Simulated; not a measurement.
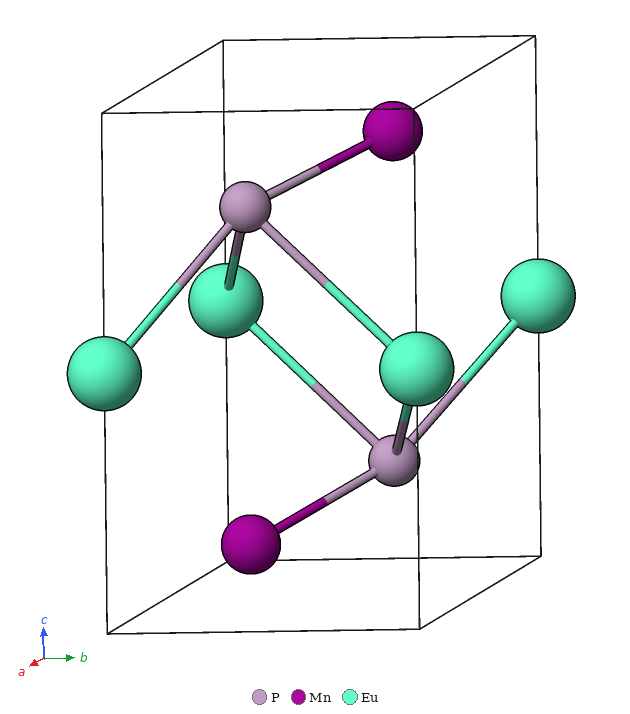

View slightly off an axis, drawn as a ball-and-stick model. The unit cell is drawn as a box. Cell: a = 4.06 Å, b = 3.98 Å, c = 6.84 Å, α = 91.61°, β = 88.42°, γ = 119.11°.

Shown is a known structure type with the cell strained and the atoms shaken on purpose, as it stood before any relaxation. It was the input of a calculation with the program.

**What is this?**

Its composition is EuMn₂P₂. Space group: P1, with no symmetry beyond the lattice. It is a distorted form of a primitive hexagonal structure, space group P-3m1 (No. 164) within 0.45 Å: CaAl₂Si₂ type. One cell contains 1 Eu, 2 Mn, 2 P, 5 atoms in all. Each P has four Mn and three Eu (about 2.4 to 2.6 Å to Mn, 2.9 to 3.0 Å to Eu). About every Mn there are four P in a distorted tetrahedral arrangement at about 2.4 to 2.6 Å. Each Eu is bonded to six P in an octahedral arrangement at about 2.9 to 3.0 Å. Some metal-metal contacts may not be counted. The bonds build a three-dimensional framework.

Results below were computed with DFT, PAW plane waves, r2SCAN; the settings were a cutoff energy of 500 eV, k-points about 0.36 Å⁻¹ apart, Fermi-Dirac smearing of 0.1 eV, collinear spins.

**Which atoms carry magnetic moments in this run, and how do they order?**

The state reached is ferrimagnetic. Sizes: Eu 6.7 μB and Mn 3.7 μB; net moment 6.9 μB in the run's cell of 5 atoms.

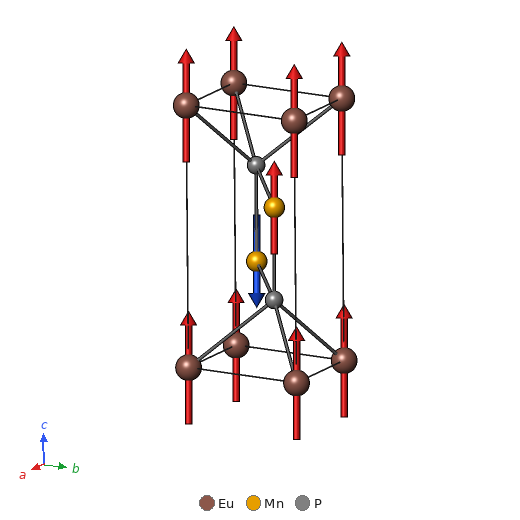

Site moments above 0.25 μB as arrows, small induced ones on non-metal atoms left out (red along the largest or up, blue against, purple across). The run's cell of 5 atoms is drawn in a reduced setting, so axes and origin can differ from the first picture.

**Is it conducting or gapped at this level?**

No gap: in this calculation bands cross the Fermi level.

**Is this an equilibrium geometry for the method given?**

No. The largest force is 0.97 eV/Å, on Mn. The pressure is 2.5 GPa. The stress isn't hydrostatic: its largest component is 6.8 GPa in size.

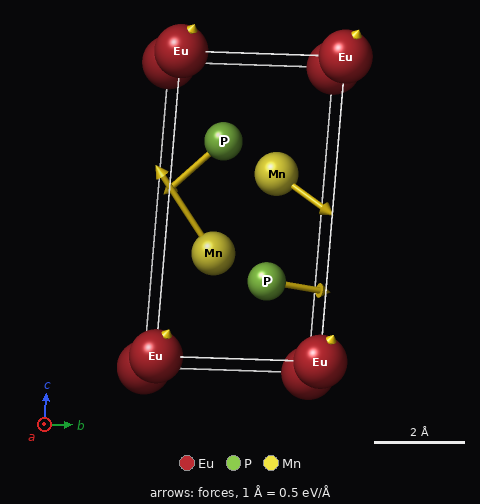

The forces as arrows. The run's cell of 5 atoms is drawn in a reduced setting, so axes and origin can differ from the first picture.

The run behind this (5 atoms in its input) needed 2.3 min (wall time) on one thread (processor not recorded). The program was a development build.
